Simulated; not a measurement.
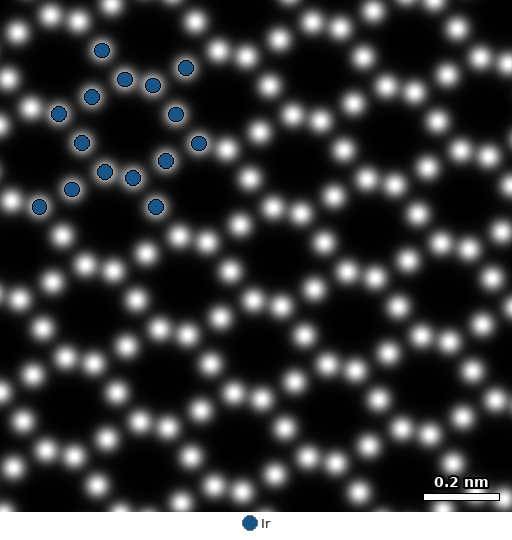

Z-contrast image of Ir (P6_3/mmc, No. 194) along [101]. Simulated incoherent Z contrast: every atom adds Z^1.8 spread by a probe of 0.50 Å full width; channelling and multiple scattering are left out. The probe carries 15 % of its weight in a tail 2.5 times as wide. Atomic positions: a calculation's starting geometry; the starting structure was generated, so it need not be a known form of this composition.

Coloured dots in one corner mark the columns of the model.

Interpret the image.

Answer. The columns repeat on a centred rectangular net of 2.59 × 4.70 Å (plane group c2mm). All columns are alike (Ir). The shortest distance between visible columns is 0.78 Å in projection. Along the beam the structure repeats every 9.26 Å (by the cell; the image doesn't show it).

Cost: the run behind this (4 atoms in its input) needed 3.6 s (wall time) on 2 threads (processor not recorded). The program was a development build.
